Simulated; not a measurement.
System: Hf (space group Pm-3m).

Computed with an electronic-structure code: plane-wave DFT, scalar-relativistic PAW made under PBE with cores redone for the functional, no dispersion; the given relaxed cell is scaled uniformly, energy at zero smearing counts from the unscaled cell, pressure at the given Fermi-Dirac smearing is positive in compression. All runs: no spin polarisation.

- wave cutoff: 420 eV
- smearing width: 0.1 eV
- k mesh: 12×12×12

V(given) differs: RPBE 25.65 Å³/atom, BLYP 25.82 Å³/atom.

Describe the result: the pressure against V/V(given), with one curve for each functional. The cases: RPBE; BLYP.

The fitted equilibrium volumes, smallest first, are RPBE 25.63, BLYP 25.81 Å³/atom. The fitted bulk moduli, smallest first, are BLYP 69.6, RPBE 71.2 GPa. For RPBE, the pressure falls from 11.17 GPa at V/V(given) 0.88 to −6.45 GPa at 1.12, and changes sign near 1.00. For BLYP, the pressure falls from 11.12 GPa at V/V(given) 0.88 to −6.20 GPa at 1.12, and changes sign near 1.00.

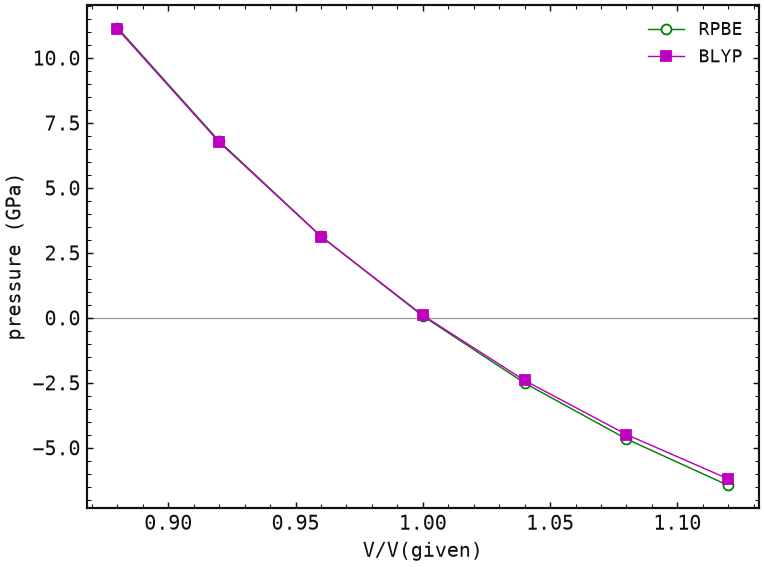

Timing: 14 timed runs behind this took 0.67 to 1.9 s of wall time each (median 1.1 s), on 2 threads of Intel Xeon 6975P-C (Granite Rapids) or Intel Xeon Platinum 8259CL (Skylake/Cascade Lake). The hosts were shared, so the times are rough. The program was a development build.
